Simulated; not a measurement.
# BAs: a changed input and its effect

System: BAs (F-43m, 2 atoms in the cell).
Method of the first run: DFT, LDA, PAW with the program's default frozen-core files, scalar-relativistic, no spin polarisation.

Its volume is 0.72 times that of the source entry. Text and figures count atoms from 1; the logs count them from 0 in places.

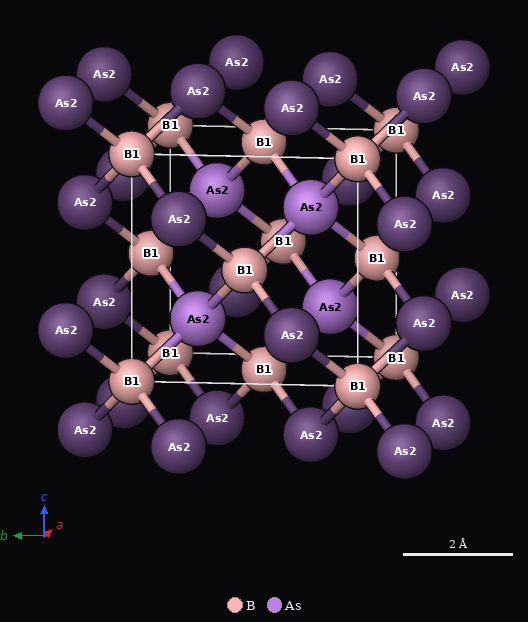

The structure (ball-and-stick view of the cell 4 times as large as that of the calculation, set on its symmetry axes, seen at an oblique angle; neighbours outside the cell are drawn fainter; atoms are numbered from 1 in the order of the input). An atom can appear more than once, as a periodic image.

### Input file, the first run
```yaml
crystal:
  lattice:
    - [0.0, 2.1208532966, 2.1208532966]
    - [2.1208532966, 0.0, 2.1208532966]
    - [2.1208532966, 2.1208532966, 0.0]
  atoms:
    - { symbol: B, position: [0.0, 0.0, 0.0] }
    - { symbol: As, position: [0.25, 0.25, 0.25] }
kpoints:
  mp_grid: { grid: [15, 15, 15] }
scf:
  occupations: { method: fermi_dirac, width: 0.05 }
hamiltonian:
  xc: lda
  pseudopotentials: { kind: paw }
output:
  forces: true
  stress: true
  eigenvalues: true
  populations: true
```

Command:
```bash
dft run input.yaml --threads 1 --pin off --max-ram 2048MiB --backend cpu --events-out ev --progress --plain --runs-dir out
```

Hardware: 1 thread of Arm Neoverse V2, 112 GiB of memory available, shared host.

### Output, shortened to warnings, some set-up lines, iterations and results (the first run)
```
Basis set: ecut = 420 eV, 339 PW (Γ)
Symmetry: 24 space group operations
k-points: 120 of 3375 (time reversal used)
Initial density: superposition of atomic densities (neutral atoms: chi_scale 0, normalization atom), corrected by the library's trained network
[...]
SCF iter   1: F=—  HF=-4921.900702 eV  |F-HF|=—  |Δ(HF+E_count)|=         —  Δρ=8.19e-3  dr2=5.61e-3  ethr=1.77e-3  ⟨swp⟩=4.7  Hψ=8904  notcnv=0
SCF iter   2: F=—  HF=-4921.898710 eV  |F-HF|=—  |Δ(HF+E_count)|=   1.99e-3  Δρ=3.51e-3  dr2=8.44e-4  ethr=3.12e-5  ⟨swp⟩=1.6  Hψ=2675  notcnv=0
SCF iter   3: F=—  HF=-4921.898467 eV  |F-HF|=—  |Δ(HF+E_count)|=   2.43e-4  Δρ=6.20e-4  dr2=4.22e-5  ethr=4.69e-6  ⟨swp⟩=2.1  Hψ=2644  notcnv=0
SCF iter   4: F=—  HF=-4921.898454 eV  |F-HF|=—  |Δ(HF+E_count)|=   1.28e-5  Δρ=1.58e-4  dr2=2.08e-6  ethr=2.35e-7  ⟨swp⟩=2.8  Hψ=2591  notcnv=0
SCF iter   5: F=—  HF=-4921.898454 eV  |F-HF|=—  |Δ(HF+E_count)|=   1.46e-7  Δρ=2.09e-5  dr2=2.13e-8  ethr=1.15e-8  ⟨swp⟩=2.0  Hψ=2637  notcnv=0
SCF iter   6: F=-4921.898454 eV  HF=-4921.898454 eV  |F-HF|=1.73e-11  |Δ(HF+E_count)|=   2.91e-8  Δρ=3.98e-6  dr2=1.03e-9  ethr=1.18e-10  ⟨swp⟩=5.0  Hψ=7069  notcnv=0
SCF 1 converged in 6 iterations: F = -4921.898454 eV  dr2 = 1.03e-9
SCF converged after 6 iterations
Free energy (F): -4921.898454 eV
Harris-Foulkes:  -4921.898454 eV  (|F-HF|=1.73e-11)
Internal energy: -4921.898453 eV  (E = F + TS)
E sigma→0 (E₀):  -4921.898453 eV
Entropy (-TS):   -0.000001 eV (-0.001 meV/atom)
Fermi energy:    17.860882 eV
--- Per-component energies (eV) ---
  E_band       = -117.521269
  E_kinetic    = 171.552271
  E_local      = -1377.299645  (includes V_loc(G=0)·N_el)
  E_nonlocal   = -650.437450
  E_hartree    = 821.772675
  E_xc         = -117.893564
  E_vxc        = -126.620641  (∫ρ·V_xc dr)
  E_paw        = -1828.150061  (= ΣΔE_a)
  E_vpaw       = 221.738515  (= ΣTr[D̂ρ^β])
  E_aug_tail   = 0.000005  (compensation charges beyond the density's cutoff)
  E_ewald      = -1943.563747
  E_core_change = 2.121064  (= ΣΔE_core)
  E_smearing   = -0.000001  (= −TS)
  E_closure    = 0.000000  (closes the sum)
  Σ components = -4921.898454   (vs F -4921.898454, Δ=0.00e0)
--- Forces (eV/Å), atoms counted from 1 ---
  atom   1  B      0.00000000     0.00000000    -0.00000000
  atom   2  As     0.00000000    -0.00000000    -0.00000000
  max |Σ_I F_I| component: 6.34e-16 eV/Å
--- Stress (GPa, compression-positive) ---
       92.272813       0.000000      -0.000000
        0.000000      92.272813       0.000000
       -0.000000       0.000000      92.272813
  P = ⅓ Tr σ = 92.2728 GPa (922.728 kbar)
--- Löwdin populations: 2 sites ---
  site symbol       q [e]
     0      B      3.8251
     1     As     14.1336
  spilling = 0.002295 (of n_electrons = 18.000000)
```

The input of the second run differs as follows (lines with − go, lines with + come):
```diff
-  populations: true
+basis:
+  ecutwfc: 1000
```

How does the second run compare with the first run?

The free energy of the second run is 2.1 meV per atom lower, which measures how much it depends on this numerical setting. More plane waves can only lower the energy of a fixed Hamiltonian, so the higher cutoff gives the lower value. The number of SCF iterations is the same. The plane waves at Γ go from 339 to 1363. On the same kind of shared host the second run took about 2.3 times as long.

### Output, shortened to warnings, some set-up lines, iterations and results (the second run)
```
Basis set: ecut = 1000 eV, 1363 PW (Γ)
Symmetry: 24 space group operations
k-points: 120 of 3375 (time reversal used)
Initial density: superposition of atomic densities (neutral atoms: chi_scale 0, normalization atom), corrected by the library's trained network
[...]
SCF iter   1: F=—  HF=-4921.904853 eV  |F-HF|=—  |Δ(HF+E_count)|=         —  Δρ=8.23e-3  dr2=5.65e-3  ethr=1.77e-3  ⟨swp⟩=4.5  Hψ=8744  notcnv=0
SCF iter   2: F=—  HF=-4921.902896 eV  |F-HF|=—  |Δ(HF+E_count)|=   1.96e-3  Δρ=3.53e-3  dr2=8.67e-4  ethr=3.14e-5  ⟨swp⟩=2.1  Hψ=2811  notcnv=0
SCF iter   3: F=—  HF=-4921.902638 eV  |F-HF|=—  |Δ(HF+E_count)|=   2.57e-4  Δρ=5.85e-4  dr2=3.00e-5  ethr=4.82e-6  ⟨swp⟩=2.0  Hψ=2641  notcnv=0
SCF iter   4: F=—  HF=-4921.902634 eV  |F-HF|=—  |Δ(HF+E_count)|=   4.06e-6  Δρ=1.28e-4  dr2=1.55e-6  ethr=1.67e-7  ⟨swp⟩=2.0  Hψ=1972  notcnv=0
SCF iter   5: F=—  HF=-4921.902634 eV  |F-HF|=—  |Δ(HF+E_count)|=   1.88e-7  Δρ=1.72e-5  dr2=3.04e-8  ethr=8.62e-9  ⟨swp⟩=2.0  Hψ=2642  notcnv=0
SCF iter   6: F=-4921.902634 eV  HF=-4921.902634 eV  |F-HF|=6.68e-10  |Δ(HF+E_count)|=   7.88e-8  Δρ=4.10e-6  dr2=1.29e-9  ethr=1.69e-10  ⟨swp⟩=5.0  Hψ=7178  notcnv=0
SCF 1 converged in 6 iterations: F = -4921.902634 eV  dr2 = 1.29e-9
SCF converged after 6 iterations
Free energy (F): -4921.902634 eV
Harris-Foulkes:  -4921.902634 eV  (|F-HF|=6.68e-10)
Internal energy: -4921.902633 eV  (E = F + TS)
E sigma→0 (E₀):  -4921.902633 eV
Entropy (-TS):   -0.000001 eV (-0.001 meV/atom)
Fermi energy:    17.859643 eV
--- Per-component energies (eV) ---
  E_band       = -117.572499
  E_kinetic    = 171.519725
  E_local      = -1377.349665  (includes V_loc(G=0)·N_el)
  E_nonlocal   = -650.325152
  E_hartree    = 821.823518
  E_xc         = -117.885723
  E_vxc        = -126.610676  (∫ρ·V_xc dr)
  E_paw        = -1828.242651  (= ΣΔE_a)
  E_vpaw       = 221.546156  (= ΣTr[D̂ρ^β])
  E_aug_tail   = -0.000001  (compensation charges beyond the density's cutoff)
  E_ewald      = -1943.563747
  E_core_change = 2.121064  (= ΣΔE_core)
  E_smearing   = -0.000001  (= −TS)
  E_closure    = 0.000000  (closes the sum)
  Σ components = -4921.902634   (vs F -4921.902634, Δ=0.00e0)
--- Forces (eV/Å), atoms counted from 1 ---
  atom   1  B      0.00000000     0.00000000    -0.00000000
  atom   2  As     0.00000000    -0.00000000     0.00000000
  max |Σ_I F_I| component: 5.60e-16 eV/Å
--- Stress (GPa, compression-positive) ---
       92.245804       0.000000      -0.000000
       -0.000000      92.245804       0.000000
       -0.000000       0.000000      92.245804
  P = ⅓ Tr σ = 92.2458 GPa (922.458 kbar)
```

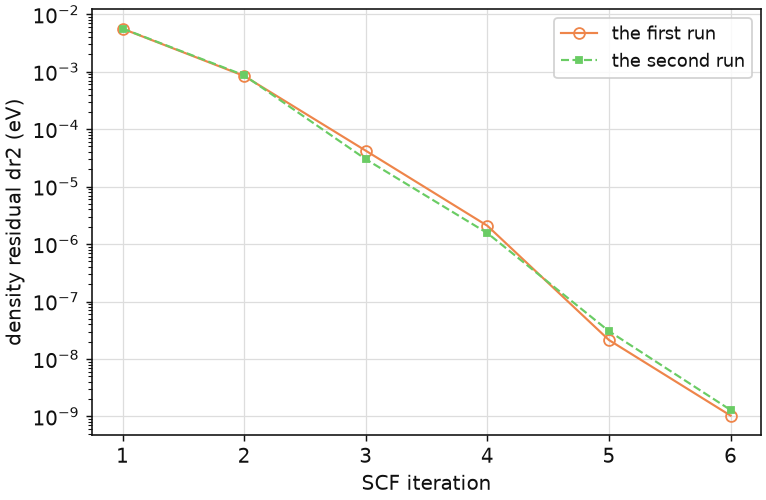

Convergence of the two runs: density residual dr2 against the SCF iteration. The first run takes 6 iterations in all, and the second run takes 6.

### The two runs side by side

| quantity | the first run | the second run |
| --- | --- | --- |
| outcome | converged | converged |
| free energy per atom (eV) | −2460.9492 | −2460.9513 |
| pressure (GPa) | 92.27 | 92.25 |
| largest force (eV/Å) | 0.000 | 0.000 |
| SCF iterations | 6 | 6 |
| irreducible k-points | 120 | 120 |
| plane waves at Γ | 339 | 1363 |
| wall time (shared host) | 3.7 s | 8.6 s |

For both runs: The cell is under a pressure of 92 GPa at this level, so it is not at its volume of zero pressure.
